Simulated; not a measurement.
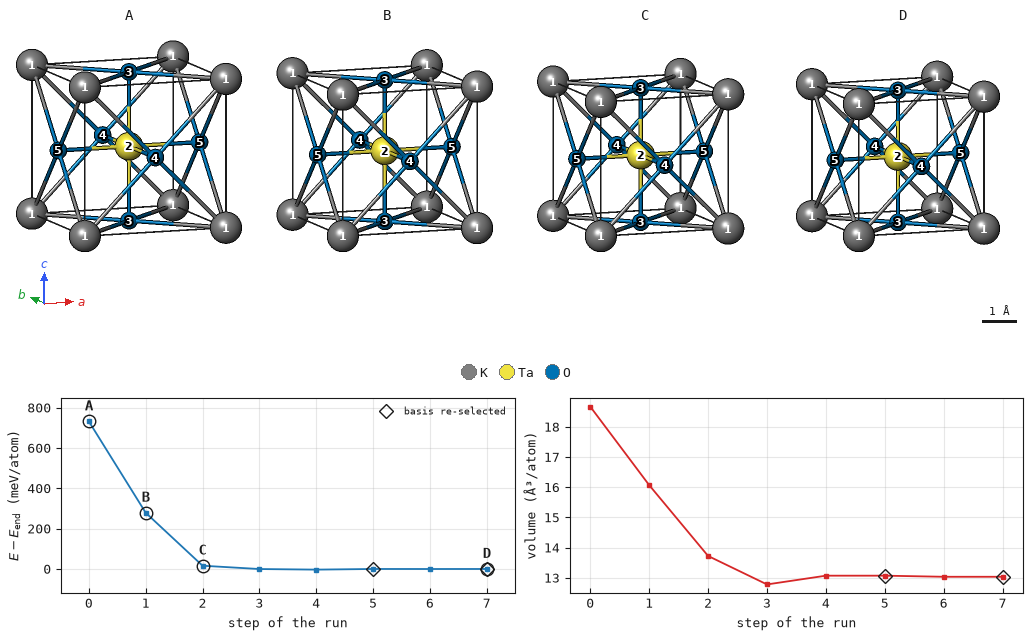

Frames of a relaxation of a crystal of KTaO3 (built on the cubic perovskite type), marked on the history of the run. Style: ball-and-stick. Shown: the cell of the calculation, slightly off an axis.

Theory: DFT, PBE, plane waves, PAW. Set-up: plane-wave cutoff 420 eV; k-point mesh 6 × 6 × 6; occupations fermi dirac; smearing width 0.02 eV; no spin polarisation; cell and atoms relaxed; force threshold 0.005 eV/Å.

Describe the path.

No atom moves by more than 0.005 Å relative to the cell. Cell: a = b = c 4.536 → 4.024 Å (−11.3 %). Volume −30.2 %. Among the contacts that change: K1–Ta2 3.929 → 3.485 Å, K1–O3 3.208 → 2.846 Å, Ta2–O3 2.268 → 2.012 Å. The space group stays Pm-3m (No. 221). Over 5 accepted moves (7 points after the start) the energy falls by 732 meV per atom. All forces vanish by symmetry, so only the cell relaxes. The pressure goes from −29.66 to 0.00 GPa. At 2 points the geometry stayed and the basis and grid were re-selected for the new cell (energy shift of 3.2 meV per atom at most each time). Energy changes below include the shifts from bases selected anew. From step 0 to 1: volume −13.9 %, energy −453 meV per atom. From step 1 to 2: volume −14.6 %, energy −263 meV per atom. From step 2 to 7: volume −5.0 %, energy −16.2 meV per atom.

```tsv
step	E − E(0), meV/atom	pressure, GPa	volume, Å³/atom	note
0	0.00	-29.66	18.672	
1	-453.09	-24.07	16.072	
2	-715.62	-8.10	13.725	
3	-732.10	4.43	12.782	
4	-735.04	0.03	13.072	
5	-731.80	-0.52	13.072	same geometry, new basis
6	-731.99	0.01	13.036	
7	-731.85	0.00	13.036	same geometry, new basis
```

Cost: the PBE relaxation behind this (5 atoms in its input) took 6.5 s of wall time on 4 threads of Arm Neoverse V1, with a peak memory of 0.42 GiB. Command: `dft run input.yaml --threads 4 --pin off --max-ram 7372MiB --backend cpu --events-out ev --progress --plain --runs-dir out`. The host was shared with other jobs. The program was a development build.
